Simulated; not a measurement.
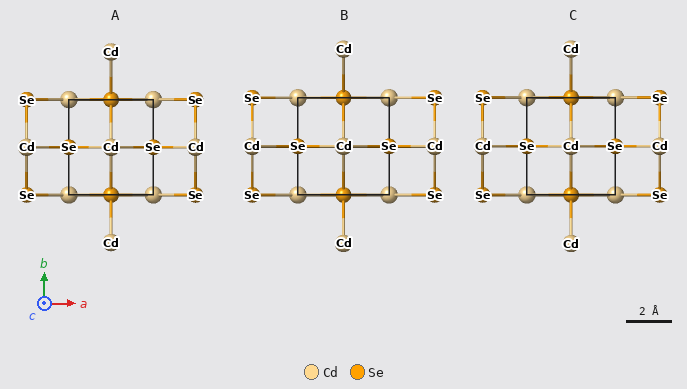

3 geometries from one relaxation of solid CdSe (a generated structure, set up in Pmmm) (coarse preliminary run), in shuffled order. Style: ball-and-stick. Shown: the cell of the calculation, along the c axis.

Level of theory: DFT PBE, scalar-relativistic, plane waves, PAW. Set-up: plane-wave cutoff 420 eV; k-point mesh 4 × 4 × 2; occupations gaussian; smearing width 0.1 eV; no spin polarisation; cell and atoms relaxed; force threshold 0.04 eV/Å; at most 70 steps.

Order the frames from highest to lowest energy.

Answer. A, C, B. They are steps 0, 1, 4, at +115 meV per atom, +10.3 meV per atom relative to the last. Over 3 accepted moves (4 points after the start) the energy falls by 115 meV per atom. Largest force component: 0.41 eV/Å at the start, 0.013 eV/Å at the end. Pressure: 8.89 GPa at the start and 0.03 GPa at the end. The SCF was repeated once at an unchanged geometry on a basis and grid sized afresh for the cell, which shifted the energy by 0.6 meV per atom at most. The largest moves relative to the cell, 0.072 Å, are those of Cd atoms. Largest moves by element: Cd 0.072 Å, Se 0.004 Å. The drawn cell changes as follows: a 3.789 → 4.095 Å (+8.1 %), b 4.277 → 4.360 Å (+1.9 %), c 9.882 → 10.339 Å (+4.6 %); the volume changes by +15.3 %. Near-neighbour distances that change, for instance: Cd–Se 2.586 → 2.751 Å, Cd–Se 2.586 → 2.706 Å, Cd–Se 2.568 → 2.683 Å. Among the angles between lasting bonds that change: Cd–Se–Cd 85.8° → 81.7°, Se–Cd–Se 94.2° → 98.3°, Cd–Se–Cd 94.2° → 98.3°. The space group stays Pmmm (No. 47). The run took 53 s on 1 thread of Arm Neoverse V2 (shared host), peak memory 0.49 GiB.

Limits of the set-up: the k-point mesh may be coarse for a cell with partly filled bands.
